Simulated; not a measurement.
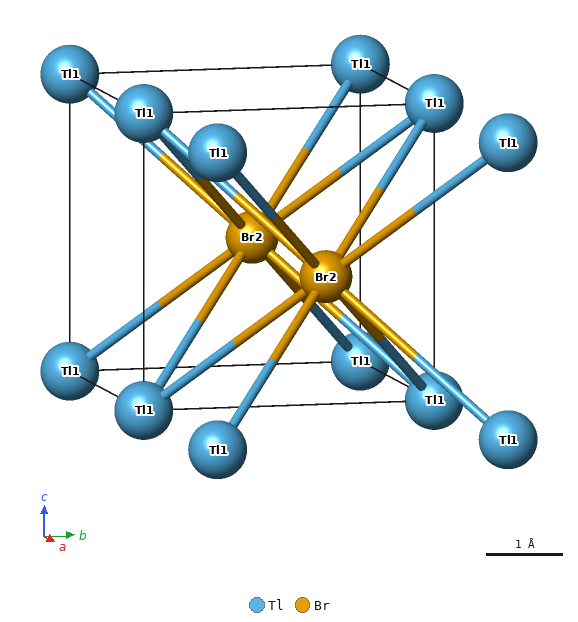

The structure (ball-and-stick view of the cell of the calculation, repeated 2 × 1 × 1, seen slightly off an axis; atoms are numbered from 1 in the order of the input). An atom can appear more than once, as a periodic image.

**Band-structure calculation, with input and output: TlBr**

TlBr (2 atoms in the cell), computed with DFT r2SCAN, scalar-relativistic, plane waves, PAW, no spin polarisation.

Figures and captions count atoms from 1; the log counts them from 0 in places.

The input:
```yaml
crystal:
  lattice:
    - [3.9963479673, 0.0, 0.0]
    - [0.0, 3.9963479673, 0.0]
    - [0.0, 0.0, 3.9963479673]
  atoms:
    - { symbol: Tl, position: [0.0, 0.0, 0.0] }
    - { symbol: Br, position: [0.5, 0.5, 0.5] }
basis:
  ecutwfc: 500
  ecutrho_ratio: 4
kpoints:
  mp_grid: { grid: [6, 6, 6] }
  band_path:
    path:
      - [[0.0, 0.0, 0.0], [0.0, 0.5, 0.0], [0.5, 0.5, 0.0], [0.0, 0.0, 0.0], [0.5, 0.5, 0.5], [0.0, 0.5, 0.0]]
      - [[0.5, 0.5, 0.5], [0.5, 0.5, 0.0]]
    npoints: 14
hamiltonian:
  xc: r2scan
scf:
  occupations: { method: gaussian, width: 0.05 }
  n_extra_bands: 11
output:
  forces: true
  stress: true
  eigenvalues: true
  populations: true
  dos: { projected: true, de: 0.02, nscf_kmesh: { grid: [9, 9, 9] } }
  bader: true
  write_density: true
  write_potential: true
  elf: true
  volumetric_format: npy
```

Hardware: 4 threads of Intel Xeon (Sapphire Rapids), 32 GiB of memory available, shared host.

Launched with:
```bash
dft run input.yaml --threads 4 --pin off --max-ram 7168MiB --backend cpu --events-out ev --progress --plain --runs-dir out
```

Output:
```
scf.n_extra_bands = 11 over 10 filled bands (N_el = 20.0): the run solves 21 bands
Engine: dft, x86_64-unknown-linux-gnu
Pseudopotentials: kind: paw
Pseudopotential: Tl, paw, valence charge 13, recommended cutoff 500 eV (meta_gga), Tl.paw
Pseudopotential: Br, paw, valence charge 7, recommended cutoff 500 eV (meta_gga), Br.paw
Functional definition: r2SCAN
  parameter k0 = 0.174
  parameter k1 = 0.065
  parameter a1 = 4.9479
  exchange = r2scan_x(k0 = k0, k1 = k1, a1 = a1)
  correlation = r2scan_c
Crystal: 2 atoms, lattice volume = 63.825 Å³
Basis set: ecut = 500 eV, 1647 PW (Γ), exchange–correlation on 120×120×120 points (64 copies of the dense FFT grid, shifted against one another)
Bands: 21, of which v1, the nominal top of the filled ones, is band 10 counted from 1 (9 counted from 0)
Symmetry: 48 space group operations
Space group: Pm-3m (ITA 221), of the structure as read, at distance tolerance 4.0e-5 Å
k-points: 20 of 216
Non-local potential: Tl, projectors of the file, l = 0: 2, l = 1: 2, l = 2: 2, l = 3: 1
Non-local potential: Br, projectors of the file, l = 0: 2, l = 1: 2, l = 2: 2
PAW form: soft (Blöchl's): semilocal exchange-correlation on the pseudo side does not see the compensation charge
PAW frozen core: Tl, regenerated for the run's functional (the file was generated under x = pbe(κ = 0.804, μ = 0.2195149727645171), c = pbe(β = 0.06672455060314922))
PAW frozen core: Br, regenerated for the run's functional (the file was generated under x = pbe(κ = 0.804, μ = 0.2195149727645171), c = pbe(β = 0.06672455060314922))
PAW one-centre angular grid: Tl, 590 points (default); XC on 160 Gauss nodes
PAW one-centre angular grid: Br, 302 points (default); XC on 160 Gauss nodes
Initial density: superposition of atomic densities (neutral atoms: chi_scale 0, normalization atom), corrected by the library's trained network
Initial wavefunctions: pseudopotential atomic-orbital guess
Functional: x = r2scan, c = r2scan; τ floored in thin density (d = 2e-4 eV/Å³)
SCF iter   1: F=—  HF=-14253.390872 eV  |F-HF|=—  |Δ(HF+E_count)|=         —  Δρ=5.85e-3  dr2=2.18e-2  dr2_τ=3.94e-3  ethr=1.77e-3  ⟨swp⟩=7.6  Hψ=2329  notcnv=0  defer=20
preconditioner: auto → Resta (q_TF=auto, 2.249 Å⁻¹)  ε∞=2.2  [insulator: Δε(μ)=2.372 eV  Ē_g=18.875 eV  σ=0.050 eV  W_gap=1.00  n_scr=18 (ndim 8)  ℏωp=20.8 eV  f_vac=0.000  D(μ)=0.00/eV (n_scr^D=0)  ε∞_Penn≈2.2]
SCF iter   2: F=—  HF=-14253.385930 eV  |F-HF|=—  |Δ(HF+E_count)|=   4.94e-3  Δρ=1.69e-3  dr2=1.93e-3  dr2_τ=3.84e-4  ethr=1.09e-4  ⟨swp⟩=2.0  Hψ=869  notcnv=0  defer=110
SCF iter   3: F=—  HF=-14253.385705 eV  |F-HF|=—  |Δ(HF+E_count)|=   2.25e-4  Δρ=3.93e-4  dr2=1.12e-4  dr2_τ=3.74e-6  ethr=9.65e-6  ⟨swp⟩=2.0  Hψ=422  notcnv=0  defer=110
SCF iter   4: F=—  HF=-14253.385736 eV  |F-HF|=—  |Δ(HF+E_count)|=   3.07e-5  Δρ=1.05e-4  dr2=5.35e-6  dr2_τ=4.86e-7  ethr=5.60e-7  ⟨swp⟩=2.6  Hψ=499  notcnv=0  defer=110
SCF iter   5: F=—  HF=-14253.385743 eV  |F-HF|=—  |Δ(HF+E_count)|=   7.13e-6  Δρ=2.01e-5  dr2=3.17e-7  dr2_τ=7.11e-8  ethr=2.68e-8  ⟨swp⟩=2.0  Hψ=498  notcnv=0  defer=110
SCF iter   6: F=-14253.385743 eV  HF=-14253.385743 eV  |F-HF|=1.74e-9  |Δ(HF+E_count)|=   1.07e-7  Δρ=3.97e-6  dr2=8.57e-9  dr2_τ=7.02e-10  ethr=5.00e-10  ⟨swp⟩=14.3  Hψ=3234  notcnv=0
SCF 1 converged in 6 iterations: F = -14253.385743 eV  dr2 = 8.57e-9
  greatest PAW one-centre occupation: 0.965 electrons in one spin orbital (limit 2), on the Tl atom at site 0 (counted from 0), in its partial waves of l = 2
NSCF: frozen V_eff on 86 k-points
NSCF: frozen V_eff on 35 k-points
SCF converged after 6 iterations
Free energy (F): -14253.385743 eV
Harris-Foulkes:  -14253.385743 eV  (|F-HF|=1.74e-9)
Internal energy: -14253.385743 eV  (E = F + TS)
E sigma→0 (E₀):  -14253.385743 eV
Fermi energy:    5.848868 eV
--- Per-component energies (eV) ---
  E_band       = -55.227607
  E_kinetic    = 466.053310
  E_local      = -1233.838120  (includes V_loc(G=0)·N_el)
  E_nonlocal   = 388.041330
  E_hartree    = 432.376308
  E_xc         = -470.186432
  E_vxc        = -271.910515  (∫ρ·V_xc dr)
  E_paw        = -12459.420366  (= ΣΔE_a)
  E_vpaw       = -286.150799  (= ΣTr[D̂ρ^β])
  E_aug_tail   = 0.000016  (compensation charges beyond the density's cutoff)
  E_vtau       = 17.826322  (kinetic-family band-sum trace: ∫τ·v_τ [+ j·A + Jᵃ·Aᵃ] dr)
  E_ewald      = -1377.293357
  E_core_change = 0.881567  (= ΣΔE_core)
  E_smearing   = -0.000000  (= −TS)
  E_closure    = 0.000000  (closes the sum)
  Σ components = -14253.385743   (vs F -14253.385743, Δ=0.00e0)
--- Forces (eV/Å), atoms counted from 1 ---
  atom   1  Tl    -0.00000000    -0.00000000     0.00000000
  atom   2  Br     0.00000000    -0.00000000    -0.00000000
  max |Σ_I F_I| component: 2.66e-30 eV/Å
--- Stress (GPa, compression-positive) ---
        0.010566      -0.000000       0.000000
       -0.000000       0.010566      -0.000000
        0.000000      -0.000000       0.010566
  P = ⅓ Tr σ = 0.0106 GPa (0.106 kbar)
--- Band table (eV; the first three rows and the last of 20) ---
  k-point 0: bands = ["-9.4674", "-5.7848", "-5.7848", "-5.6097", "-5.6097", "-5.6097", "0.1298", "3.3752", "3.3752", "3.3752", "12.2560", "12.2560", "12.3721", "12.3721", "12.3721", "16.5168", "18.8354", "18.8354", "18.8354", "20.7000", "20.7000"]
  k-point 1: bands = ["-9.4117", "-5.7825", "-5.7530", "-5.6240", "-5.6240", "-5.6084", "-0.1216", "3.4858", "3.4858", "3.5596", "10.3367", "12.0000", "12.0000", "12.4341", "13.7847", "17.8945", "18.4584", "18.5254", "18.5254", "18.8610", "21.8157"]
  k-point 2: bands = ["-9.2950", "-5.7778", "-5.6910", "-5.6524", "-5.6524", "-5.6058", "-0.5991", "3.7243", "3.7243", "4.1375", "8.1534", "11.2726", "11.2726", "12.9147", "16.1945", "16.5625", "18.9154", "18.9584", "18.9584", "19.4992", "21.8994"]
  k-point 19: bands = ["-8.9304", "-5.7354", "-5.7354", "-5.7354", "-5.5639", "-5.5639", "1.9606", "2.7413", "2.7413", "2.7413", "7.2439", "7.2439", "7.2439", "18.3329", "18.3329", "18.3329", "21.8622", "22.2173", "22.2173", "22.6274", "22.6274"]
--- Löwdin populations: 2 sites ---
  site symbol       q [e]
     0     Tl     12.7403
     1     Br      7.2330
  spilling = 0.001335 (of n_electrons = 20.000000)
--- Bader charges: 2 sites ---
  site symbol  charge [e]  shift [e]
     0     Tl      0.6851     0.0000
     1     Br     -0.6851     0.0000
  estimated error of the sums over rays = 1.4e-4 e
```

File bader_charges.tsv:
```
# site	symbol	x_ang	y_ang	z_ang	partial_charge_e	electrons	volume_ang3	relative_density_drop	shared_charge_e	partial_wave_shift_e
# quadrature_error_electrons = 1.4e-4
0	Tl	0.0000	0.0000	0.0000	0.68515	80.31485	29.77	-	0.68515	0.00000
1	Br	1.9982	1.9982	1.9982	-0.68515	35.68515	34.05	-	-0.68515	0.00000
```

File populations.tsv:
```
# site	symbol	l	j	q
# orbitals = lowdin
# n_electrons = 20.000000
# spilling = 0.001335
0	Tl	0_6S	-	1.901708
0	Tl	1_6P	-	0.844001
0	Tl	2_5D	-	9.994570
1	Br	0_4S	-	1.852030
1	Br	1_4P	-	5.380989
```

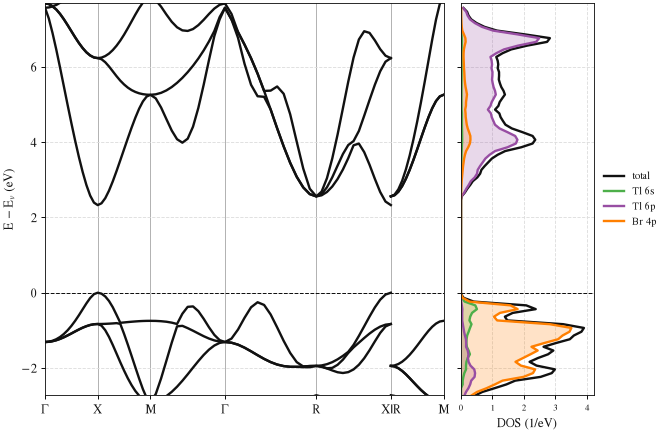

Band structure along Γ–X–M–Γ–R–X|R–M and density of states (projected on Löwdin-orthogonalised atomic shells), with energies from the valence-band top. There is a gap of 2.33 eV on this path, direct, at X.

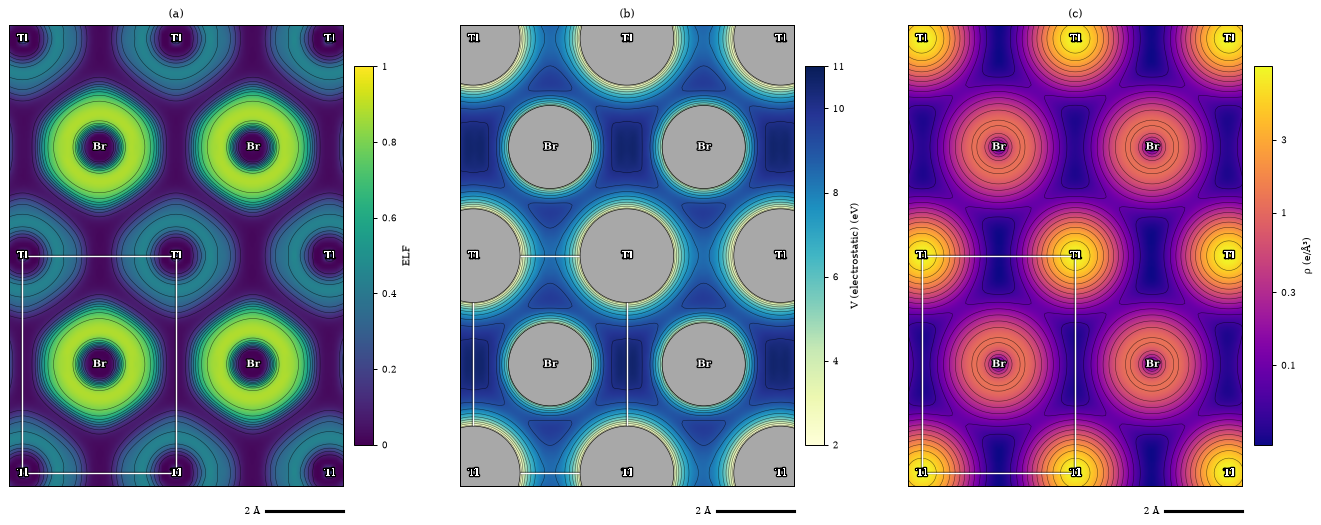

(a) electron localisation function; (b) electrostatic potential (local pseudopotential plus Hartree) felt by an electron; (c) valence electron density on the (101) plane of the conventional cell. Grey discs, where drawn, cover atomic cores. Atoms in the plane: Tl and Br. Away from the nuclei the density in this plane falls to 0.03 e/Å³ at its lowest. Outside the cores the potential energy rises away from the atoms and is highest about 1.8 Å from the nearest atoms; outside the discs it spans about 8 eV, and its zero is arbitrary. The fields are those of the smooth PAW valence density.

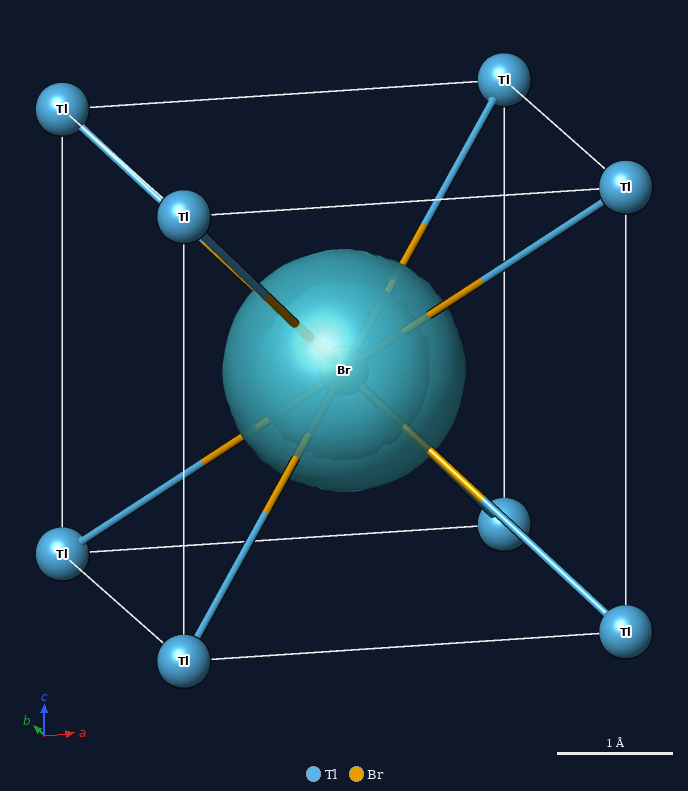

Isosurface of the electron localisation function at 0.85 (cyan), seen slightly off an axis. Core shells and regions of very low density are left out. Sticks mark near contacts. The outline is the cell set on symmetry axes.

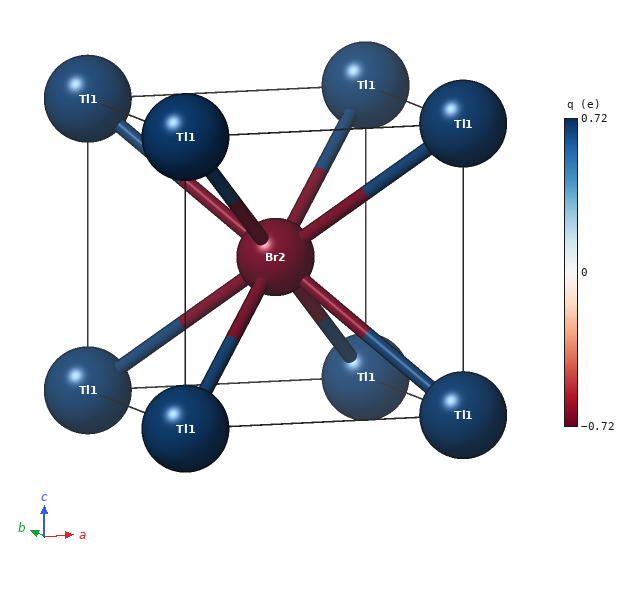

Bader charges, as the colour of each atom (ball-and-stick view of the cell of the calculation, seen slightly off an axis; atoms are numbered from 1 in the order of the input). By element: Tl +0.69 and Br −0.69 e.

Key numbers:

| quantity | value |
| --- | --- |
| outcome | converged |
| space group (tolerance 0.01 Å) | Pm-3m (221) |
| electrons treated | 20 |
| free energy | −14253.3857 eV |
| Fermi energy | 5.849 eV |
| gap on the k-point mesh | 2.33 eV |
| gap on the band path | 2.33 eV |
| pressure | 0.01 GPa |
| largest force (length of the vector) | under 0.001 eV/Å |
| wall time | 4.6 s (CPU time 17 s) |
| peak memory | 0.47 GiB |

Spin–orbit coupling is left out, which matters for Tl.
